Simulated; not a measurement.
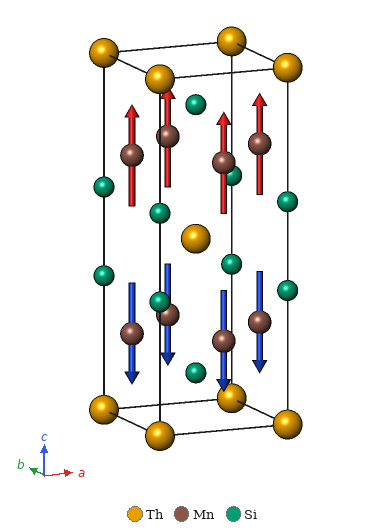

Spheres-only representation of a periodic structure, projected slightly off an axis. One cell (the run's own, in a reduced setting) is framed, with atoms on its boundary repeated. Arrows are the site magnetic moments above 0.25 μB (those induced on non-metal atoms are left out); longer means larger, and red and blue are up and down (without spin-orbit coupling the axis itself is arbitrary).

This is the state reached for ThMn₂Si₂. The calculation used an electronic-structure code, DFT PBE, scalar-relativistic, plane waves, PAW, with plane waves up to 420 eV, k-points about 0.17 Å⁻¹ apart, Gaussian smearing of 0.05 eV, collinear spins.

Describe the spin arrangement.

Answer. Antiferromagnetic (within this cell). Site moments: 2 Mn +1.8 μB and 2 Mn −1.8 μB. The net spin moment of the whole cell is 0.0 μB.

The model was built from a structure type known for this compound. Earlier steps of the study may have refined or changed the cell and positions. A calculation with the program used it as input.

Time and hardware: the run behind this (10 atoms in its input, 2 SCF iterations) took 4.1 min of wall time on 4 threads of Arm Neoverse V2, with a peak memory of 6.1 GiB. The host was shared, and the program was a development build.
